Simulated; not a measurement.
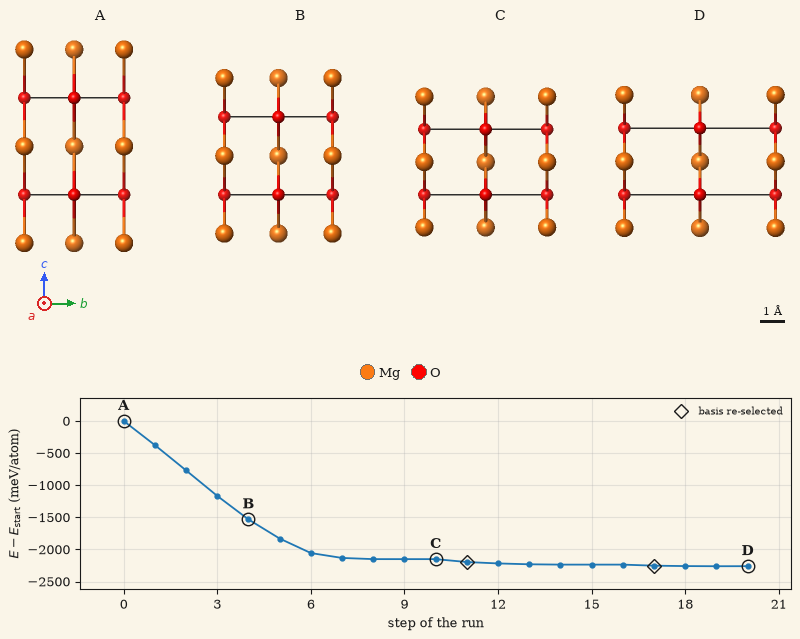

Frames of a relaxation of crystalline MgO (a generated structure, set up in Cmmm), marked on the history of the run. The picture is a ball-and-stick view of the conventional cell (2 times the calculation's cell), seen along the a axis. Lengths and directions refer to the drawn axes.

These are results of DFT PBE, scalar-relativistic, plane waves, PAW, not measurements. Settings: plane-wave cutoff 420 eV; k-point mesh 22 × 22 × 14; occupations gaussian; smearing width 0.1 eV; collinear spin; cell and atoms relaxed; force threshold 0.01 eV/Å; at most 80 steps.

> Describe the path.

The run was cut off at its time limit before the relaxation converged, so the last structure is only a point on the way. The atoms keep their places relative to the cell (all moves are under 0.005 Å). The drawn cell changes as follows: a 2.932 → 2.870 Å (−2.1 %), b 4.205 → 6.378 Å (+51.7 %), c 4.081 → 2.805 Å (−31.3 %); the volume changes by +2.0 %. Among the contacts that change: Mg–Mg 4.081 → 2.805 Å, Mg–Mg 2.563 → 3.497 Å, Mg–O 2.513 → 2.007 Å. Bond angles that change, for instance: O–Mg–O 71.4° → 91.3°, O–Mg–O 108.6° → 88.7°, Mg–O–Mg 108.6° → 88.7°. The space group stays Cmmm (No. 65). The energy falls by 2260 meV per atom in 18 accepted moves (20 points after the start). All forces vanish by symmetry, so only the cell relaxes. The pressure goes from −0.47 to 0.01 GPa. The SCF was repeated twice at an unchanged geometry on a basis and grid sized afresh for the cell, which shifted the energy by 45.2 meV per atom at most. The program noted that the starting moments weren't kept. Energy changes below include the shifts from bases selected anew. From step 0 to 4: volume −8.6 %, energy −1532 meV per atom. From step 4 to 10: volume −8.2 %, energy −618 meV per atom. From step 10 to 20: volume +21.6 %, energy −110 meV per atom.

Time and hardware: the PBE cell relaxation behind this (2 atoms in its input) was stopped at its time limit after 22 min of wall time on one thread of Arm Neoverse V1, with a peak memory of 0.82 GiB. The command was `dft run input.yaml --threads 1 --pin off --max-ram 2048MiB --backend cpu --events-out ev --progress --plain --runs-dir out`. The host was shared, so the time is rough. The program was a development build.
